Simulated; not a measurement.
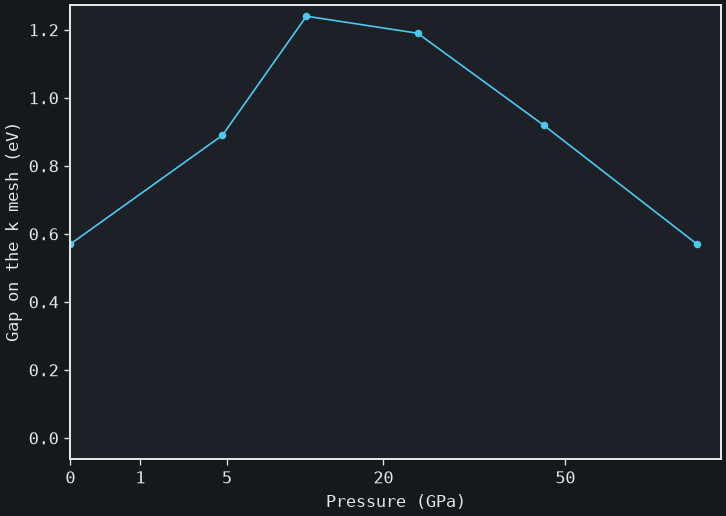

Smallest gap on the k mesh (the pressure axis goes as the square root).

System: zincblende InP, space group F-43m (No. 216), 2 atoms in the primitive cell; at the first point, cubic a = 5.879 Å, relaxed at zero pressure beforehand. The cell is squeezed uniformly and kept in this structure, whether or not it stays the stable one. Computed with an electronic-structure code: PBEsol, all-electron LAPW, no spin polarisation, no spin-orbit coupling, 12×12×12 k mesh.

Q: How does the gap change along the series?

A: The gap first widens from 0.57 eV to 1.24 eV at 11 GPa, then narrows to 0.57 eV at 80 GPa.

| pressure | gap (eV) | V/V0 |
| --- | --- | --- |
| 0 GPa | 0.57 | 1.00 |
| 5 GPa | 0.89 | 0.94 |
| 11 GPa | 1.24 | 0.88 |
| 25 GPa | 1.19 | 0.80 |
| 46 GPa | 0.92 | 0.72 |
| 80 GPa | 0.57 | 0.64 |

Spin-orbit coupling is left out, which matters for In. LDA, GGA and most meta-GGA functionals understate gaps.

Timing: 6 timed runs behind this (inputs of 2 atoms) took 47 to 66 s of wall time each (median 59 s), on one thread of Arm Neoverse N1. The hosts were shared, so the times are rough. The program was a development build.
